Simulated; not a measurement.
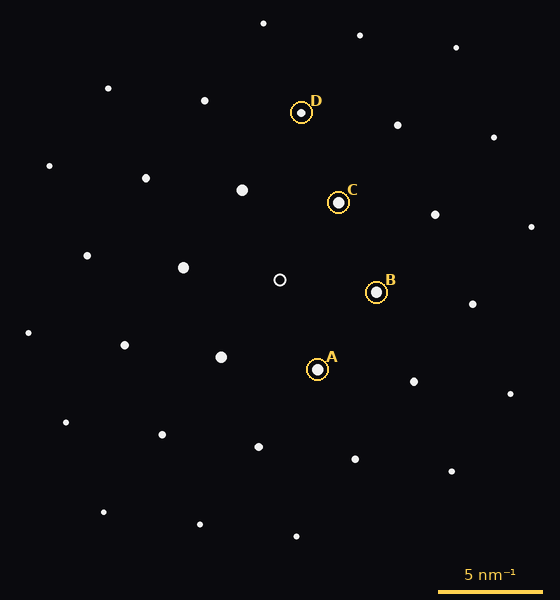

Computed electron diffraction pattern, 300 kV, single scattering only, B = 0.5 Å². The zone axis points towards the electron source and the pattern is seen from the source side.

Crystal: Ru, space group P6/mmm (No. 191), a = 4.27 Å, c = 2.68 Å (hexagonal axes). Structure: coordinates from a relaxation with DFT PBE, scalar-relativistic, plane waves, PAW; the starting structure was generated, so it need not be a known form of this composition.

Spot A is indexed -2 1 0 and spot B -1 -1 0.

What are the indices of the remaining marked spots?

C = −A + B = 1 -2 0 (d = 2.134 Å). D = −2A + B = 3 -3 0 (d = 1.232 Å).

Which zone axis is this?

The cross product of A and B is parallel to [001]; every spot obeys hu + kv + lw = 0.

The PBE cell relaxation behind this (3 atoms in its input) needed 25 s of wall time on one thread (processor not recorded). The program was a development build.
